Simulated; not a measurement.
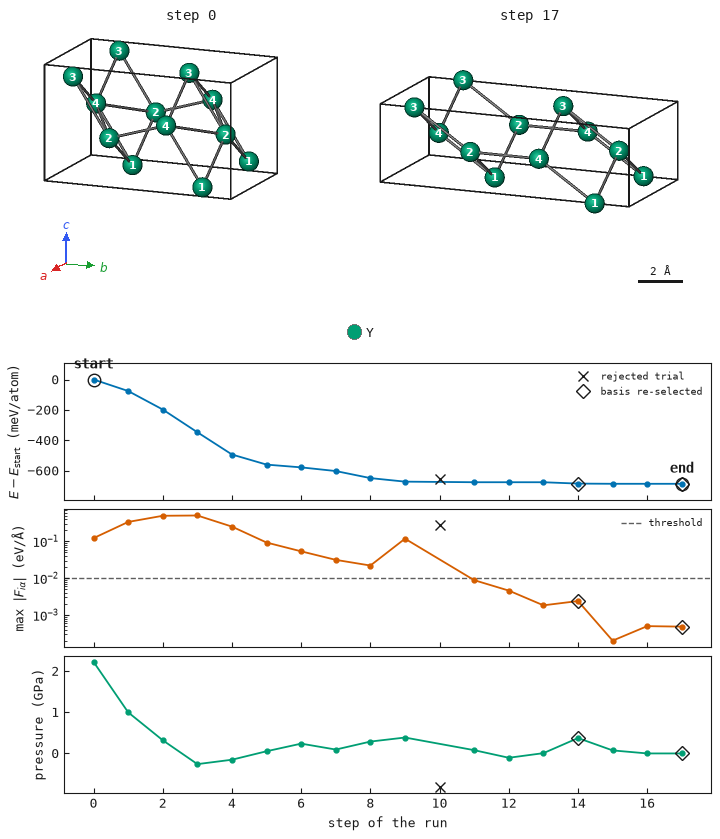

First and last geometry of a relaxation of a crystal of Y (built on the alpha-gallium_64 type), with the history of the run. Style: ball-and-stick. Shown: the conventional cell (2 times the calculation's cell), slightly off an axis. Lengths and directions refer to the drawn axes.

Case: alpha-gallium type (Cmce, No. 64).

These are results of DFT PBE, scalar-relativistic, plane waves, PAW, not measurements. (plane-wave cutoff 420 eV; k-point mesh 10 × 10 × 8; occupations gaussian; smearing width 0.1 eV; no spin polarisation; cell and atoms relaxed; force threshold 0.01 eV/Å; at most 80 steps)

Did the run converge, and what did it change?

Answer. It converged. The energy falls by 687 meV per atom in 14 accepted moves (17 points after the start). Largest force component: 0.12 eV/Å at the start, 0.00048 eV/Å at the end. Pressure: 2.22 GPa at the start and 0.00 GPa at the end. The line search rejected the trial step at point 10 of the run, counted from 0. At 2 points the geometry stayed and the basis and grid were re-selected for the new cell (energy shift of 8.9 meV per atom at most each time). The largest moves relative to the cell, 0.34 Å, are those of Y1, Y2, Y3 and Y4. Y2 goes roughly along [0 1 3]. The drawn cell changes as follows: a 5.504 → 5.788 Å (+5.2 %), b 9.328 → 12.460 Å (+33.6 %), c 5.511 → 3.705 Å (−32.8 %); the volume changes by −5.6 %. Among the contacts that change: Y1–Y1 5.511 → 3.705 Å, Y1–Y2 4.548 → 3.436 Å, Y1–Y3 3.410 → 4.025 Å, Y1–Y3 (another image) 2.974 → 3.433 Å. New near contacts form: Y1–Y2 (4.55 → 3.44 Å), Y3–Y4 (4.55 → 3.44 Å). Bond angles that change, for instance: Y4–Y1–Y4 113.1° → 67.0°, Y3–Y1–Y4 106.5° → 146.5°, Y2–Y1–Y4 61.8° → 72.7°. The space group (tolerance 0.01 Å) goes from Cmce (No. 64) to Fmmm (No. 69). The run took of the order of 10 core-minutes on a shared host.
